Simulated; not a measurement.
Input file:

```
crystal:
  lattice:
    - [2.9297723314, 0.0, 0.0]
    - [0.0, 2.9297723314, 0.0]
    - [0.0, 0.0, 2.7272753992]
  atoms:
    - { symbol: Ti, position: [0.0, 0.0, 0.0] }
    - { symbol: H, position: [0.5, 0.0, 0.5] }
    - { symbol: H, position: [0.0, 0.5, 0.5] }
basis:
  ecutwfc: 420
kpoints:
  mp_grid: { grid: [16, 16, 16] }
hamiltonian:
  xc: pbe
scf:
  occupations: { method: gaussian, width: 0.1 }
output:
  forces: true
  stress: true
  eigenvalues: true
  write_density: true
  write_potential: true
  elf: true
  volumetric_format: npy
relax:
  adjacent_minimum: "off"
  f_tol: 0.01
  max_steps: 80
  cell: { stress_tol: 0.05 }
```

Run with:

```sh
dft run input.yaml --threads 1 --pin off --max-ram 2560MiB --backend cpu --events-out ev --progress --plain --runs-dir out
```

Below, planes, directions and counts refer to the conventional cell (a = 2.92 Å, b = 2.92 Å, c = 2.73 Å, α = 90.00°, β = 90.00°, γ = 90.00°).

The fields are those of the run's last geometry, not of the input's.

Space group P4/mmm; a structure generated by program, which may or may not match a known phase; computed without spin polarisation.

These are results of DFT PBE, scalar-relativistic, plane waves, PAW, not measurements.

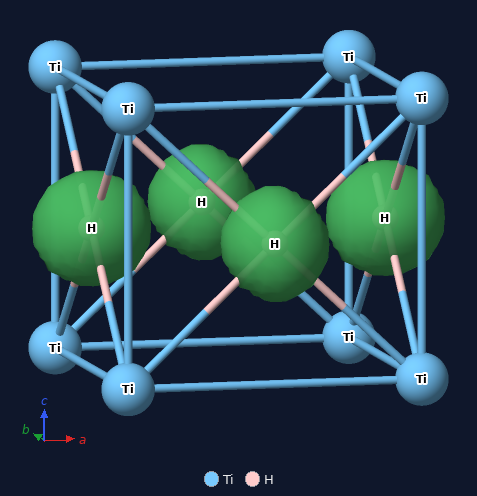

TiH₂. Isosurface of the electron localisation function at 0.9 (green), seen at an oblique angle. Core shells and regions of very low density are left out. Sticks mark near contacts.

In a PAW calculation such maps are meaningful between the atoms, not at the nuclei.

Where are the electrons localised?

Answer. The surface consists of two regions around hydrogen nuclei, counted in one cell of 3 atoms. Any copies at cell faces, edges or corners count once. Profiles from the grid: Ti–H (2.00 Å): the ELF climbs to about 1 towards the hydrogen. Ti–Ti (2.73 Å): the ELF is about 0.35 at the midpoint.

Does the calculation give a band gap?

Answer. It has no gap at the Fermi level in this calculation.

The PBE cell relaxation behind this (3 atoms in its input) took 25 s of wall time on one thread of Arm Neoverse V2, with a peak memory of 0.41 GiB. The host was shared, so the time is rough. The program was a development build.
